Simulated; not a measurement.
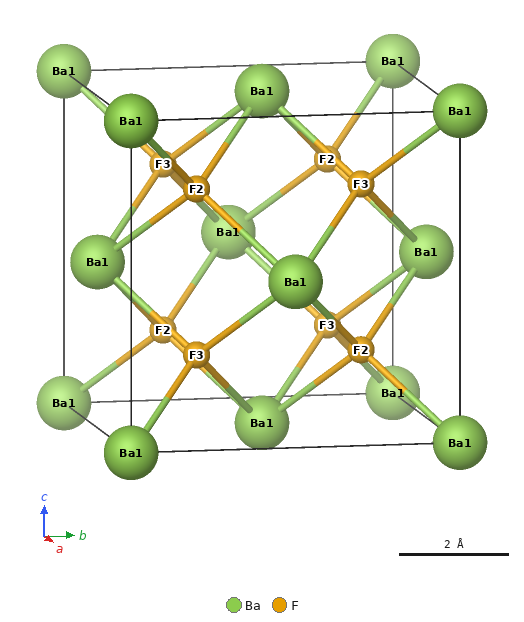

*The structure as given in the input (ball-and-stick view of the cell 4 times as large as that of the calculation, set on its symmetry axes, seen slightly off an axis; atoms are numbered from 1 in the order of the input). An atom can appear more than once, as a periodic image.*

Near neighbours in the periodic cell (some may lie outside the picture): Ba has 8 F at 2.68 Å; F has 4 Ba at 2.68 Å.

# GW calculation of BaF2

System: BaF2 (Fm-3m, 3 atoms in the cell).
Method: DFT, LDA, plane waves, PAW, no spin polarisation.

The structure was built on a prototype by a generator. Some settings of this run were made unusual or wrong on purpose. The geometry comes from this level: r2SCAN. Figures and captions count atoms from 1; the log counts them from 0 in places.

**The input**
```yaml
crystal:
  lattice:
    - [0.0, 3.0971637718, 3.0971637718]
    - [3.0971637718, 0.0, 3.0971637718]
    - [3.0971637718, 3.0971637718, 0.0]
  atoms:
    - { symbol: Ba, position: [0.0, 0.0, 0.0] }
    - { symbol: F, position: [0.25, 0.25, 0.25] }
    - { symbol: F, position: [0.75, 0.75, 0.75] }
kpoints:
  mp_grid: { grid: [4, 4, 4] }
hamiltonian:
  xc: lda
scf:
  occupations: { method: fixed }
gw:
  n_empty_bands: 8
  ecut_chi: 80
  qp_bands: [v1, c1]
  qp_kpoints: band_edges
  screening: { model: contour_deformation }
```

Machine: 4 threads of Arm Neoverse N1, 60 GiB of memory available, shared host.

Command:
```bash
dft run input.yaml --threads 4 --pin off --max-ram 3686MiB --backend cpu --events-out ev --progress --plain --runs-dir out
```

**The program's output**
```
Engine: dft, aarch64-unknown-linux-gnu
Pseudopotentials: kind: paw
Pseudopotential: Ba, paw, valence charge 10, recommended cutoff 420 eV (normal), Ba.paw
Pseudopotential: F, paw, valence charge 7, recommended cutoff 420 eV (normal), F.paw
Functional definition: SPW92
  exchange = slater_x
  correlation = pw_c
Crystal: 3 atoms, lattice volume = 59.419 Å³
Basis set: ecut = 420 eV, 1211 PW (Γ)
Bands: 16, of which v1, the nominal top of the filled ones, is band 12 counted from 1 (11 counted from 0)
Symmetry: 48 space group operations
Space group: Fm-3m (ITA 225), of the structure as read, at distance tolerance 3.9e-5 Å
k-points: 8 of 64
Non-local potential: Ba, projectors of the file, l = 0: 3, l = 1: 2, l = 2: 2, l = 3: 2
Non-local potential: F, projectors of the file, l = 0: 2, l = 1: 2, l = 2: 1
PAW form: soft (Blöchl's): semilocal exchange-correlation on the pseudo side does not see the compensation charge
PAW frozen core: Ba, regenerated for the run's functional, and the local potential with it (the file was generated under x = pbe(κ = 0.804, μ = 0.2195149727645171), c = pbe(β = 0.06672455060314922))
PAW frozen core: F, regenerated for the run's functional, and the local potential with it (the file was generated under x = pbe(κ = 0.804, μ = 0.2195149727645171), c = pbe(β = 0.06672455060314922))
PAW one-centre angular grid: Ba, 194 points (default); XC on 64 Gauss nodes
PAW one-centre angular grid: F, 110 points (default); XC on 64 Gauss nodes
Initial density: superposition of atomic densities (neutral atoms: chi_scale 0, normalization atom), corrected by the library's trained network
Initial wavefunctions: pseudopotential atomic-orbital guess
Functional: x = slater, c = lda
SCF iter   1: F=—  HF=-7373.319466 eV  |F-HF|=—  |Δ(HF+E_count)|=         —  Δρ=1.61e-2  dr2=1.15e-1  ethr=1.77e-3  ⟨swp⟩=5.1  Hψ=669  notcnv=0  defer=11
preconditioner: auto → none  [insulator: Δε(μ)=6.185 eV  Ē_g=16.350 eV  n_scr=14 (ndim 8)  ℏωp=23.6 eV  f_vac=0.138  ε∞_Penn≈3.1]
SCF iter   2: F=—  HF=-7373.299276 eV  |F-HF|=—  |Δ(HF+E_count)|=   2.02e-2  Δρ=1.11e-2  dr2=4.08e-2  ethr=4.80e-4  ⟨swp⟩=2.1  Hψ=302  notcnv=0  defer=9
SCF iter   3: F=—  HF=-7373.287383 eV  |F-HF|=—  |Δ(HF+E_count)|=   1.19e-2  Δρ=1.41e-3  dr2=5.64e-4  ethr=1.70e-4  ⟨swp⟩=2.2  Hψ=213  notcnv=0  defer=10
SCF iter   4: F=—  HF=-7373.287179 eV  |F-HF|=—  |Δ(HF+E_count)|=   2.04e-4  Δρ=2.95e-4  dr2=2.53e-5  ethr=2.35e-6  ⟨swp⟩=2.6  Hψ=290  notcnv=0  defer=12
iter 5 did not close the SCF: its close was put off for the readings that it lacked (scf_convergence_deferred on its scf_iter line)
SCF iter   5: F=-7373.287172 eV  HF=-7373.287172 eV  |F-HF|=6.05e-9  |Δ(HF+E_count)|=   7.00e-6  Δρ=1.42e-5  dr2=3.92e-8  ethr=1.05e-7  ⟨swp⟩=2.0  Hψ=180  notcnv=0  defer=6
SCF iter   6: F=-7373.287172 eV  HF=-7373.287172 eV  |F-HF|=5.40e-9  |Δ(HF+E_count)|=   1.97e-8  Δρ=5.22e-6  dr2=7.10e-9  ethr=1.63e-10  ⟨swp⟩=4.4  Hψ=711  notcnv=0
SCF 1 converged in 6 iterations: F = -7373.287172 eV  dr2 = 7.10e-9
  greatest PAW one-centre occupation: 0.955 electrons in one spin orbital (limit 2), on the Ba atom at site 0 (counted from 0), in its partial waves of l = 0
```

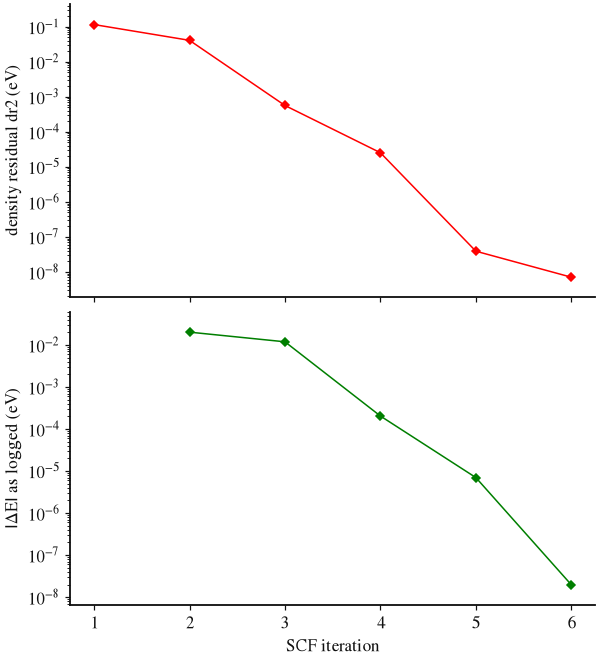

*Convergence of the self-consistent field: density residual dr2 and size of the energy change against the SCF iteration.*

The residual falls at every step.

```
NSCF: frozen V_eff on 8 k-points
G₀W₀ screening: q 1/8
G₀W₀ screening: q 2/8 (q-point 5)
G₀W₀ screening: q 3/8 (q-point 6)
G₀W₀ screening: q 4/8 (q-point 2)
G₀W₀ screening: q 5/8 (q-point 4)
G₀W₀ screening: q 6/8 (q-point 8)
G₀W₀ screening: q 7/8 (q-point 3)
G₀W₀ screening: q 8/8 (q-point 7)
G₀W₀ self-energy: k 1/8
G₀W₀ self-energy: k 2/8
G₀W₀ self-energy: k 3/8
G₀W₀ self-energy: k 4/8
G₀W₀ self-energy: k 5/8
G₀W₀ self-energy: k 6/8
G₀W₀ self-energy: k 7/8
G₀W₀ self-energy: k 8/8
NSCF: frozen V_eff on 1 k-points
SCF converged after 6 iterations
Free energy (F): -7373.287172 eV
Harris-Foulkes:  -7373.287172 eV  (|F-HF|=5.40e-9)
Internal energy: -7373.287172 eV  (E = F + TS)
E sigma→0 (E₀):  -7373.287172 eV
Fermi energy:    2.731333 eV
--- Per-component energies (eV) ---
  E_band       = -108.958842
  E_kinetic    = 579.558489
  E_local      = -1547.466237  (includes V_loc(G=0)·N_el)
  E_nonlocal   = 211.151467
  E_hartree    = 579.780690
  E_xc         = -324.268489
  E_vxc        = -339.563401  (∫ρ·V_xc dr)
  E_paw        = -5432.274213  (= ΣΔE_a)
  E_vpaw       = -172.201308  (= ΣTr[D̂ρ^β])
  E_aug_tail   = 0.004053  (compensation charges beyond the density's cutoff)
  E_ewald      = -1440.281951
  E_core_change = 0.509019  (= ΣΔE_core)
  E_smearing   = -0.000000  (= −TS)
  E_closure    = 0.000000  (closes the sum)
  Σ components = -7373.287172   (vs F -7373.287172, Δ=0.00e0)
--- Band table (eV; the first three rows and the last of 8) ---
  k-point 0: bands = ["-20.1474", "-15.7920", "-15.7503", "-4.9428", "-4.9428", "-4.9428", "1.1935", "1.1935", "1.1935", "2.6242", "2.6242", "2.6242", "9.1957", "11.9229", "11.9229", "14.1562"]
  k-point 1: bands = ["-20.0431", "-15.8984", "-15.8321", "-5.0419", "-5.0321", "-5.0321", "1.4179", "1.4179", "1.7683", "2.2867", "2.5667", "2.5667", "10.3733", "11.8743", "11.8743", "13.4448"]
  k-point 2: bands = ["-19.9308", "-16.0527", "-15.8752", "-5.1207", "-5.1165", "-5.1165", "1.6080", "1.6080", "2.0375", "2.3572", "2.5490", "2.5490", "11.7753", "11.8937", "11.8937", "11.9103"]
  k-point 7: bands = ["-19.8545", "-16.0290", "-16.0290", "-5.3904", "-5.0670", "-5.0670", "1.4577", "2.1138", "2.3732", "2.3732", "2.4144", "2.5028", "10.0680", "12.5124", "12.5925", "12.5925"]
--- G₀W₀: contour deformation, 4 samples at zero and on the imaginary axis and 2 off it, 64 q-points, 8 empty bands' worth ---
  eigenvalues of the whole cell's RPA ε∞ on this k-mesh (on a slab, of 1 + 4πα/V) = 2.0477, 2.0477, 2.0477; static W/v taken at q = 0 is 0.488357
  bands read: the sum over 20 bands ends inside a degenerate multiplet in 2 slots, whose members it reads at an even weight; the widest, k=0: bands 19 to 21 (counted from 1) at 2/3 each
  gw.qp_kpoints: band_edges: 8 of 8 stored k-points solved, in 1 pass; an edge of the gap read off the rows below is read off those points alone
  `?` marks the rows in doubt; gw_qp.tsv's column doubts and the gw_qp event give each row's grounds
    ik  band        ε_KS         Σx   Σc(E_QP)       V_xc       Z   E_QP_lin       E_QP  E_QP is
     0    12      2.6242   -30.6969     5.6250   -23.2961  0.7620     0.7945     0.8484  root
     0    13      9.1957    -4.8851    -2.0314    -9.5007  0.9002    11.8270    11.7798  root
     1    12      2.5667   -30.4725     5.5652   -23.1404  0.7634     0.7465     0.7998  root
     1    13     10.3733    -5.7933    -1.9585   -10.4301  0.8934    13.1080    13.0514  root
     2    12      2.5490   -30.4672     5.5092   -23.2018  0.7651     0.7405     0.7928  root
     2    13     11.7753    -7.6618    -2.0913   -13.1727  0.8869    15.2999    15.1949  root ?
     3    12      2.6807   -30.8774     5.6009   -23.5092  0.7631     0.8606     0.9135  root
     3    13     10.3802    -6.8471    -1.9283   -11.4380  0.8814    13.1010    13.0427  root
     4    12      2.6013   -30.7427     5.5914   -23.3839  0.7628     0.7807     0.8340  root
     4    13     10.3057    -6.4474    -2.0080   -11.1848  0.8797    13.0978    13.0350  root
     5    12      2.7313   -31.0132     5.5823   -23.6697  0.7639     0.9181     0.9701  root
     5    13     10.6669    -5.6326    -2.0659   -10.4753  0.8853    13.5098    13.4436  root
     6    12      2.5567   -31.0927     5.7842   -23.5174  0.7569     0.7091     0.7656  root
     6    13      9.8099    -6.9868    -1.9170   -11.5186  0.8770    12.4784    12.4247  root
     7    12      2.5028   -30.9799     5.7848   -23.3989  0.7566     0.6495     0.7067  root
     7    13     10.0680    -6.5187    -1.9859   -11.1858  0.8790    12.8079    12.7491  root
```

**Outcome**

- outcome: converged
- space group (tolerance 0.01 Å): Fm-3m (225)
- electrons treated: 24
- free energy: −7373.2872 eV
- Fermi energy: 2.731 eV
- gap on the k-point mesh: 6.46 eV
- quasiparticle gap on the mesh: 10.81 eV
- wall time: 2.7 s (CPU time 7.7 s)
- peak memory: 0.29 GiB

**What went wrong**

Some settings of this run were drawn to be unusual or wrong. It converged; results that depend on the unusual settings are not reference values. The GW levels are not extrapolated in basis or mesh.
